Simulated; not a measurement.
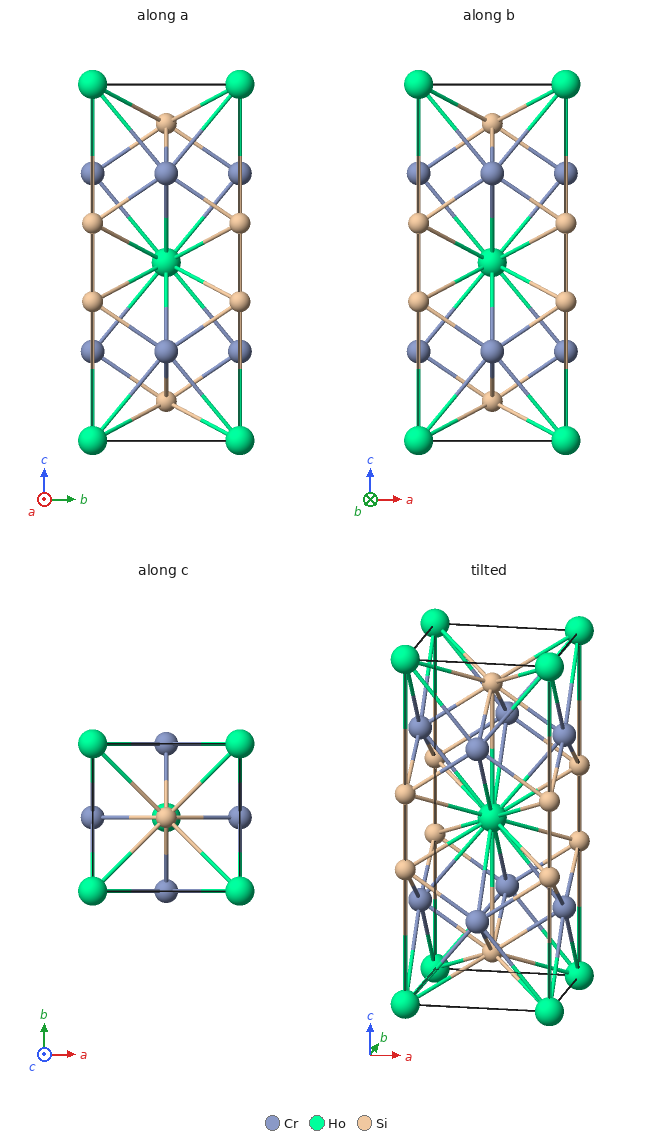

View along the a axis, along the b axis, along the c axis and slightly off an axis, drawn as a ball-and-stick model. Thin lines show the conventional unit cell, with boundary atoms drawn in all their periodic places.

Lattice parameters: a = 4.0227 Å, b = 4.0227 Å, c = 9.7319 Å, α = 90.000°, β = 90.000°, γ = 90.000°.

Question: Write down what is shown as a CIF with its space group and independent sites, with free fractional coordinates to two decimals.

Answer:
```cif
data_structure
_symmetry_space_group_name_H-M 'I 4/m m m'
_symmetry_Int_Tables_number 139
_cell_length_a 4.0227
_cell_length_b 4.0227
_cell_length_c 9.7319
_cell_angle_alpha 90.000
_cell_angle_beta 90.000
_cell_angle_gamma 90.000
_cell_volume 157.48
loop_
_atom_site_label
_atom_site_type_symbol
_atom_site_symmetry_multiplicity
_atom_site_Wyckoff_symbol
_atom_site_fract_x
_atom_site_fract_y
_atom_site_fract_z
_atom_site_occupancy
Cr1 Cr 4 d 0.00 0.50 0.25 1
Ho1 Ho 2 a 0.00 0.00 0.00 1
Si1 Si 4 e 0.00 0.00 0.39 1
```

The picture shows a generated cell, made by putting these elements into a known structure type (the compound may or may not exist in this form); the geometry isn't optimised. It was the input of a calculation with the program.

At this level of theory the cell isn't at rest (compressed, at 17 GPa), so its distances can differ from those at equilibrium, the more so the softer the solid.

Run time: the run behind this (10 atoms in its input) needed 7.1 min of wall time on 2 threads (processor not recorded). The program was a development build.
